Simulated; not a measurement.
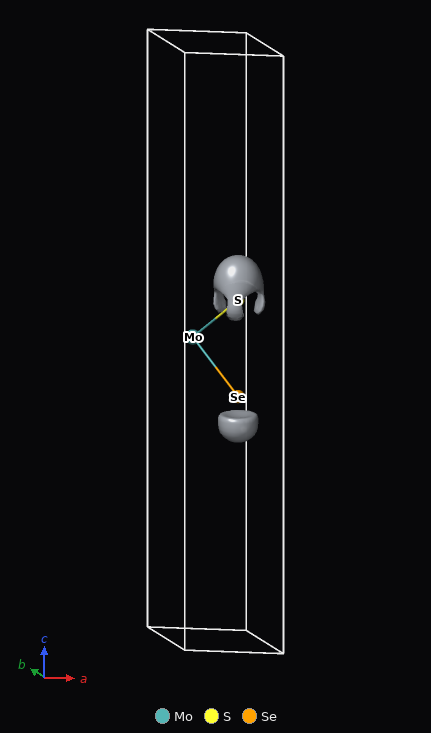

Figure 1: MoSeS. Isosurface of the electron localisation function at 0.85 (grey), seen slightly off an axis. Core shells and regions of very low density are left out. Sticks mark near contacts.

Space group P3m1; a generated structure, not necessarily the stable one; computed without spin polarisation; the program warned that the cutoff is below the recommended one.

Method: DFT r2SCAN, scalar-relativistic, plane waves, PAW.

In a PAW calculation such maps are meaningful between the atoms, not at the nuclei.

```
Mo S Se
1.0
     3.23000    0.00000    0.00000
    -1.61500    2.79726    0.00000
     0.00000    0.00000   20.00000
Mo S Se
1 1 1
Direct
  0.33333 0.66667 0.49998
  0.66667 0.33333 0.57625
  0.66667 0.33333 0.41526
```

Question: Where are the electrons localised?

Answer: At this value the surface marks out one lobe on S, pointing away from the bonds (lone pairs) and one lobe on Se, pointing away from the bonds (lone pairs), counted in one cell of 3 atoms. Any copies at cell faces, edges or corners count once. Profiles from the grid: Mo–S (2.41 Å): the ELF peaks at about 0.85 in the valence shell of S, 0.8 Å from its nucleus, and is about 0.45 at the midpoint. Mo–Se (2.52 Å): the ELF is about 0.50 at the midpoint.

The r2SCAN relaxation behind this (3 atoms in its input) took 22 s on 8 threads of Intel Xeon Platinum 8259CL (Skylake/Cascade Lake), with a peak memory of 0.98 GiB. Command: `dft run input.yaml --threads 8 --pin off --max-ram 24576MiB --backend cpu --events-out ev --progress --plain --runs-dir out`. The host was shared with other jobs. The program was a development build.
